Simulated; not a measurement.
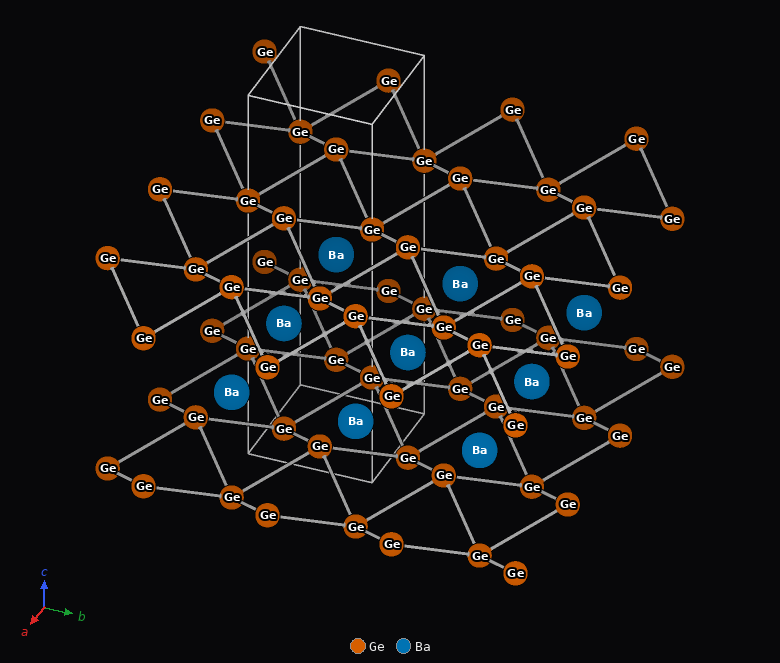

BaGe2 (space group I4/mmm, No. 139): the input geometry of an electronic-structure calculation (not necessarily at equilibrium); the starting structure was generated, so it need not be a known form of this composition.

Bonds are taken as Ge–Ge below 3.1 Å; Ba is left out of the net, as the electropositive filling of the structure; no other contact counts. Simplification: prune 0- and 1-connected atoms, fold 2-connected ones into links.

> What kind of net remains, and which atoms are its nodes?

A uninodal 4-connected, two-periodic (layers) net: Ge is a 4-connected node.

> Does the net have a name?

It is the sql net, known from the square lattice.

> How do the layers lie?

The layers lie parallel to (001).

> How many nodes does the smallest cycle have?

Four.

Time and hardware: the PBEsol single point behind this (3 atoms in its input) took 37 s on 4 threads (processor not recorded). The program was a development build.
